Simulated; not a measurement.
System: chalcopyrite-type ZnSiP₂, space group I-42d (No. 122), 8 atoms in the primitive cell, relaxed with r2SCAN; a = 5.377 Å, c = 10.468 Å (tetragonal axes). Starting point: PBE, built-in PAW set, no spin polarisation, no spin-orbit coupling, 4×4×4 k mesh, 420 eV cutoff, fixed occupations. Many-body step: G0W0 with empty bands 451, screening cutoff 120 eV and frequency treatment contour deformation.

In PBE the smallest gap over these k points is 1.31 eV, with direct gaps of 1.31 eV at Γ, 2.54 eV at X and 2.64 eV at Z.

What does G0W0 give?

Over the k points that were corrected, the smallest gap goes from 1.31 eV in PBE (direct at Γ) to 1.86 eV in G0W0 (direct at Γ), a change of +0.55 eV (+42 %). Counted from the valence top, the lowest empty level moves by +0.55 eV at Γ, +0.77 eV at X and +0.57 eV at Z; over the 8 points that were corrected the shifts run from +0.55 to +0.77 eV: a spread of 0.22 eV on a mean of 0.63 eV, so one scissor shift describes this level only roughly. The quasiparticle weight (renormalisation factor) lies between 0.76 and 0.79 for the top filled and first empty levels.

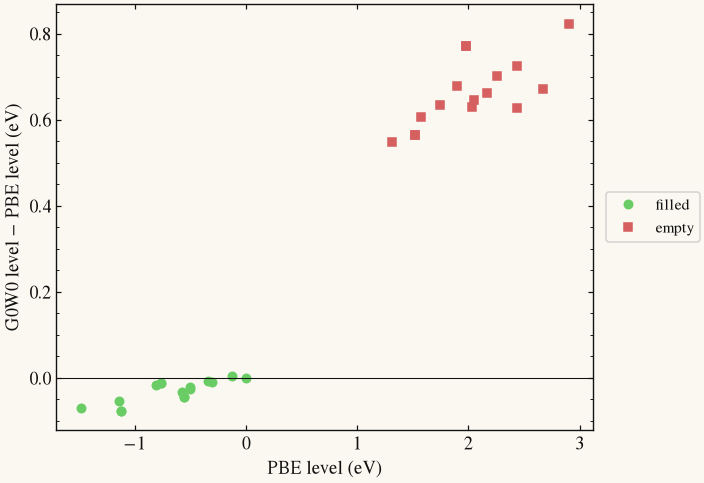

Change of each level from PBE to G0W0 against its PBE energy, both sets counted from their own valence top.

```csv
k point,PBE direct gap (eV),G0W0 direct gap (eV)
Γ,1.31,1.86
X,2.54,3.35
Z,2.64,3.28
```

The filled d shell of Zn makes such GW gaps lie low. The k mesh is thin for GW. Bands, cutoffs and mesh are finite, so these values aren't at the basis limit.
